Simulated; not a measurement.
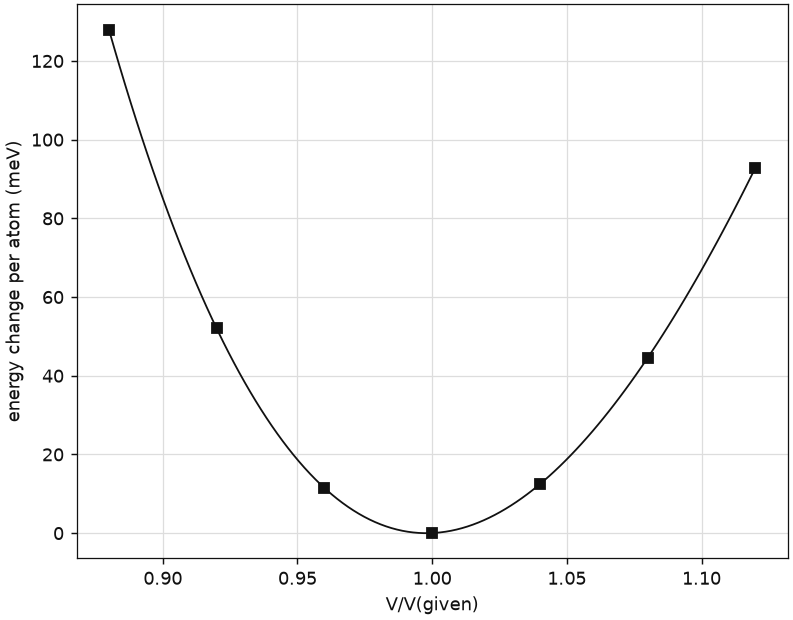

Plotted: energy change per atom against V/V(given) for V, space group P6/mmm (No. 191).

Starting cell:
```cif
data_structure
_symmetry_space_group_name_H-M 'P 1'
_symmetry_Int_Tables_number 1
_cell_length_a 4.4528
_cell_length_b 4.4528
_cell_length_c 2.3900
_cell_angle_alpha 90.000
_cell_angle_beta 90.000
_cell_angle_gamma 120.000
_cell_volume 41.04
loop_
_atom_site_label
_atom_site_type_symbol
_atom_site_fract_x
_atom_site_fract_y
_atom_site_fract_z
_atom_site_occupancy
V1 V 0.00000 0.00000 0.00000 1
V2 V 0.33333 0.66667 0.50000 1
V3 V 0.66667 0.33333 0.50000 1
```

Calculation: plane-wave DFT, scalar-relativistic PAW made under PBE with cores redone for the functional, no dispersion; the given relaxed cell is scaled uniformly, energy at zero smearing counts from the unscaled cell, pressure at the given Fermi-Dirac smearing is positive in compression. Level: PBE, no spin polarisation.

- wave cutoff: 420 eV
- smearing width: 0.1 eV
- k mesh: 11×11×17

V(given) is 13.68 Å³/atom.

From this curve and the settings, what does the calculation give for the pressure at the same points?

The pressure falls from 28.42 GPa at V/V(given) 0.88 to −15.90 GPa at 1.12, and changes sign near 1.00.

| V/V(given) | pressure (GPa) |
| --- | --- |
| 0.88 | 28.42 |
| 0.92 | 17.00 |
| 0.96 | 7.63 |
| 1.00 | −0.08 |
| 1.04 | −6.42 |
| 1.08 | −11.63 |
| 1.12 | −15.90 |

Timing: 7 timed runs behind this (PBE equation of state; inputs of 3 atoms) needed 8.4 to 13 s of wall time each (median 11 s), on one thread (processor not recorded). The program was a development build.
